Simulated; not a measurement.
**CoO: density, localisation and related maps**

Input file:

```
crystal:
  lattice:
    - [0.0, 2.2656800383, 2.2656800383]
    - [4.4162763442, 2.2656800383, 2.2656800383]
    - [4.4162763442, 4.5313600767, -1.0e-10]
  atoms:
    - { symbol: Co, position: [0.0, 0.0, 0.0], spin: 3.0, spin_axis: [0.0, 0.0, 1.0] }
    - { symbol: O, position: [0.2500006561, 0.2499993439, 0.0] }
    - { symbol: Co, position: [0.0, 0.0, 0.5], spin: 3.0, spin_axis: [0.0, 0.0, -1.0] }
    - { symbol: O, position: [0.2499993439, 0.2500006561, 0.5] }
basis:
  ecutwfc: 420
  ecutrho_ratio: 4
kpoints:
  mp_grid: { grid: [12, 12, 6] }
hamiltonian:
  xc: pbe
scf:
  occupations: { method: gaussian, width: 0.05 }
output:
  forces: true
  stress: true
  eigenvalues: true
  populations: true
  dos: { projected: true, de: 0.02 }
  write_density: true
  write_potential: true
  elf: true
  volumetric_format: npy
magnetization:
  noncollinear: true
  spin_orbit: true
```

Run with:

```sh
dft run input.yaml --threads 2 --pin off --max-ram 2662MiB --backend cpu --events-out ev --progress --plain --runs-dir out
```

Space group I-4m2; started from the zincblende prototype, which need not be the ambient phase.

Level of theory: DFT PBE, spin-orbit coupling, plane waves, PAW.

In a PAW calculation such maps are meaningful between the atoms, not at the nuclei.

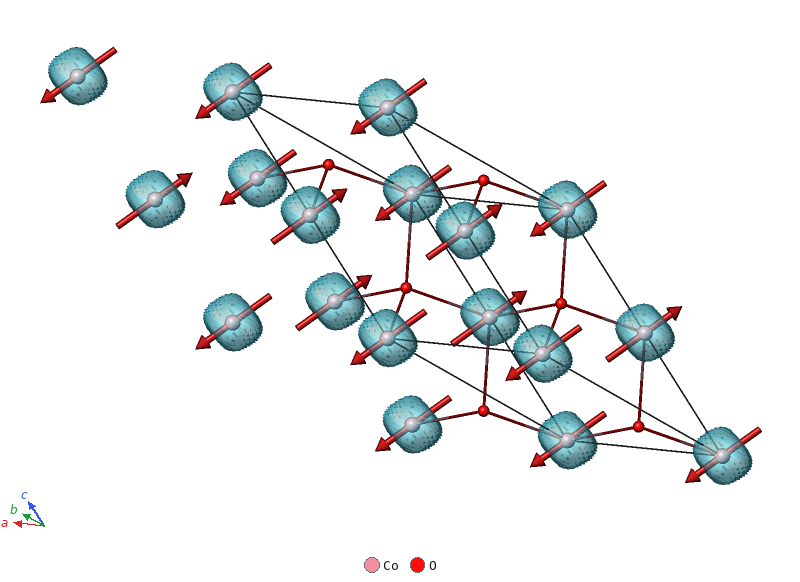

Figure 1. Isosurface of the size of the magnetisation density at 0.8 e/Å³ (cyan), with the spin moments of the magnetic sites as arrows; seen at an oblique angle.

> Describe the magnetic structure.

Spin moments: Co 2.1 μB. They are collinear, and cancel (antiferromagnetic), along [1 1 −1] of the cell.

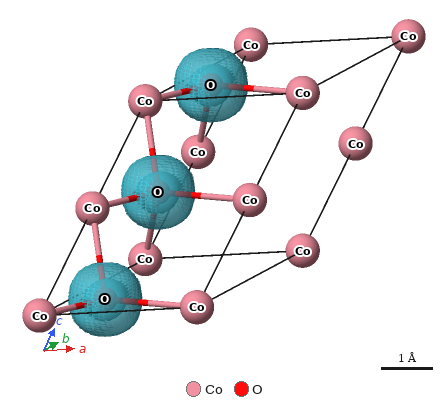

Figure 2. Isosurface of the electron localisation function at 0.75 (cyan), seen slightly off an axis. Core shells and regions of very low density are left out. Sticks mark near contacts.

> Identify the bonds, lone pairs and shells in this picture.

At this value the surface marks out two regions wrapped around O (the valence shell of each), counted in one cell of 4 atoms. Regions shared between cells count once.


Co–O (1.95 Å): the ELF peaks at about 0.85 in the valence shell of O, 0.6 Å from its nucleus, and is about 0.15 at the midpoint; no localised pair shows between them.

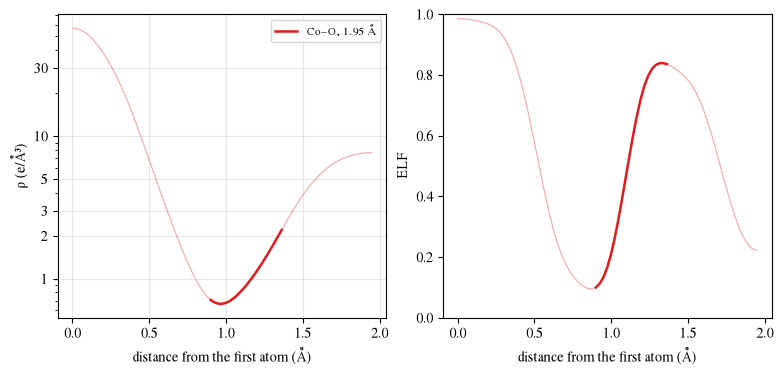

Figure 3. Valence charge density (pseudo) and electron localisation function along straight lines between neighbouring atoms. Thin, pale parts lie inside the atomic spheres.

> What can be read from the curves?

Co–O (1.95 Å): the density is about 0.67 e/Å³ at the midpoint; the ELF peaks at about 0.85 in the valence shell of O, 0.6 Å from its nucleus, and is about 0.15 at the midpoint; no shared electron pair shows on this line.

> Does the calculation make it a metal, or give it a gap?

It has no gap at the Fermi level in this calculation; for some compounds with open d or f shells that is a failure of the functional, or of the magnetic order tried, and not a property.

The PBE single point with spin-orbit coupling behind this (4 atoms in its input) took 97 s on 2 threads of Arm Neoverse V2, with a peak memory of 0.92 GiB. The host was shared, so the time is rough. The program was a development build.
